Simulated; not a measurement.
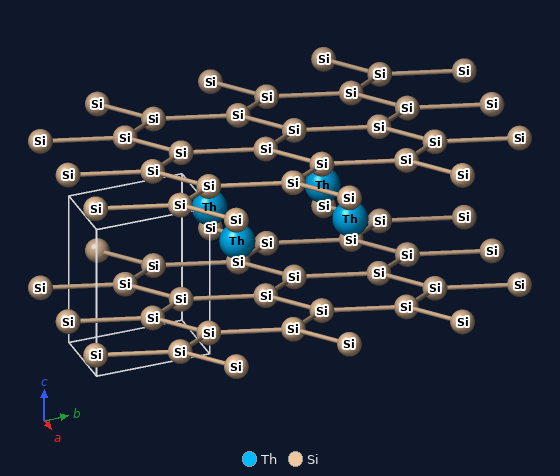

ThSi₂ (space group P6/mmm, No. 191). Coordinates: the geometry relaxed at fixed volume with the program, DFT PBE, scalar-relativistic, plane waves, PAW.

Bonds are taken as Si–Si below 2.6 Å; Th is left out of the net, as the electropositive filling of the structure. Atoms with one bond or none are removed and atoms with two bonds are replaced by edges, until no such atom is left.

What kind of net remains, and which atoms are its nodes?

A uninodal 3-connected, two-periodic (layers) net: Si is a 3-connected node.

Name the underlying net.

It is the hcb net, known from graphene.

How do the layers lie?

The layers lie parallel to (001).

How many nodes does the smallest cycle have?

Six.

Time and hardware: a run of the PBE fixed-volume relaxation behind this (3 atoms in its input) needed 4 s of wall time on 2 threads (processor not recorded). The program was a development build.
